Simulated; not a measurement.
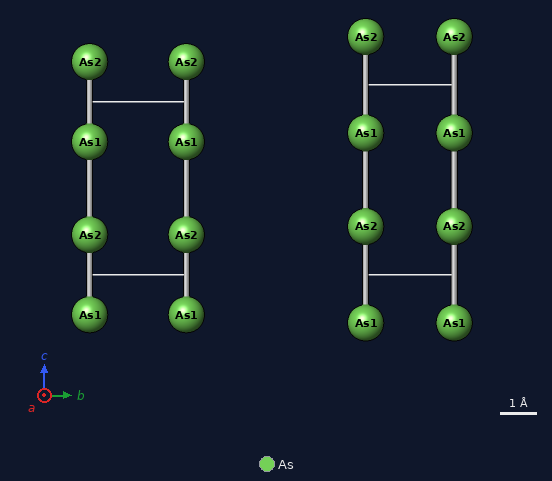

Two geometries of solid As (a generated structure, set up in P6/mmm) (coarse preliminary run), drawn at one scale. One is the start of a relaxation, the other its converged end. Style: ball-and-stick. Shown: the cell of the calculation, along the a axis.

Computed with DFT PBE, scalar-relativistic, plane waves, PAW. Settings: plane-wave cutoff 420 eV; k-point mesh 6 × 6 × 4; occupations gaussian; smearing width 0.1 eV; no spin polarisation; cell and atoms relaxed; force threshold 0.04 eV/Å; at most 70 steps.

Which geometry has the lower energy?

Answer. The right one is the relaxed one. The largest moves relative to the cell, 0.12 Å, are those of As1 and As2. As1 goes along −c. The volume changes by −7.8 %, with a = b 3.175 → 2.910 Å (−8.4 %), c 4.919 → 5.400 Å (+9.8 %). Some distances before and after: As1–As2 2.276 → 2.741 Å, As1–As2 (another image) 2.643 → 2.659 Å. The space group stays P6/mmm (No. 191). Over 7 accepted moves (11 points after the start) the energy falls by 0.641 eV per cell of the calculation. The largest force component goes from 1.7 to 0.00065 eV/Å. The pressure goes from 1.62 to 0.02 GPa. The line search rejected the trial steps at points 3, 6, 8 of the run, counted from 0. The SCF was repeated once at an unchanged geometry on a basis and grid sized afresh for the cell, which shifted the energy by 0.1 meV per cell of the calculation at most.

Run time: the PBE cell relaxation behind this (2 atoms in its input) took 31 s (wall time) on one thread of Intel Xeon at 2.5 GHz (Skylake/Cascade Lake), with a peak memory of 0.33 GiB. Command: `dft run input.yaml --threads 1 --pin off --max-ram 2560MiB --backend cpu --events-out ev --progress --plain --runs-dir out`. The host was shared with other jobs. The program was a development build.
